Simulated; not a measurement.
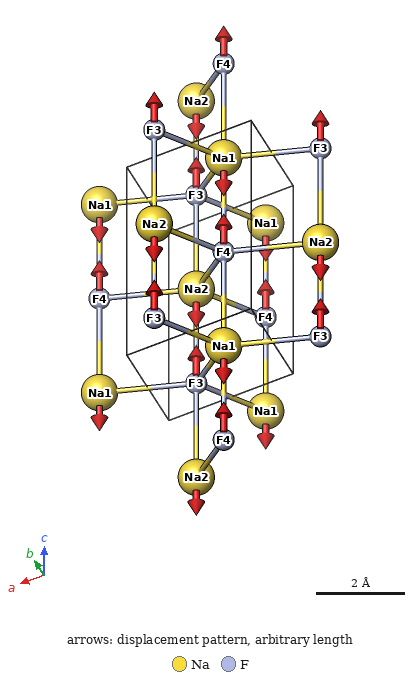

One vibrational mode of crystalline NaF (a generated structure) at the zone centre. The red arrows are the displacements of the atoms (eigenvector over the root of the mass), of arbitrary overall length and sign. The picture is a ball-and-stick view of the cell of the calculation, seen from a free direction.

Method: DFT PBE, scalar-relativistic, plane waves, PAW.

Input
```yaml
crystal:
  lattice:
    - [3.9423876846, 0.0, 0.0]
    - [-1.9711938423, 3.4142078864, 0.0]
    - [0.0, 0.0, 4.6557175721]
  atoms:
    - { symbol: Na, position: [0.3333333333, 0.6666666667, 1.0] }
    - { symbol: Na, position: [0.6666666667, 0.3333333333, 0.5] }
    - { symbol: F, position: [0.6666666667, 0.3333333333, 0.0] }
    - { symbol: F, position: [0.3333333333, 0.6666666667, 0.5] }
basis:
  ecutwfc: 420
kpoints:
  mp_grid: { grid: [10, 10, 6] }
hamiltonian:
  xc: pbe
scf:
  occupations: { method: fixed }
output:
  eigenvalues: true
phonons:
  method: dfpt
  dielectric: true
  rigid_motions: translations
  eigenvectors: true
  qmesh: [2, 2, 2]
  temperatures: { t_max: 1000, t_step: 100 }
  qpath:
    path:
      - [[0.0, 0.0, 0.0], [0.5, 0.0, 0.0], [0.33333333, 0.33333333, 0.0], [0.0, 0.0, 0.0], [0.0, 0.0, 0.5], [0.5, 0.0, 0.5], [0.33333333, 0.33333333, 0.5], [0.0, 0.0, 0.5]]
      - [[0.5, 0.0, 0.5], [0.5, 0.0, 0.0]]
      - [[0.33333333, 0.33333333, 0.5], [0.33333333, 0.33333333, 0.0]]
    npoints: 8
```

Run as
```bash
dft run input.yaml --threads 1 --pin off --max-ram 2048MiB --backend cpu --events-out ev --progress --plain --runs-dir out
```

Frequencies are those without the non-analytic (LO–TO) term.

Give the symmetry, activity and frequency of this mode.

Answer. This is the A₂u mode at 234 cm⁻¹, optical level 3 of 6, counted from below, infrared-active by symmetry. The F sublattice moves against the Na sublattice, along c; it stretches the F–Na bonds (2.33 Å); the kinetic energy is shared as F 55 %, Na 45 %. Its infrared intensity is 4.7 (D/Å)²/amu.

Cost: the PBE phonon run behind this took 3.2 min of wall time on one thread of Intel Xeon 6975P-C (Granite Rapids), with a peak memory of 0.99 GiB. The host was shared, so the time is rough. The program was a development build.
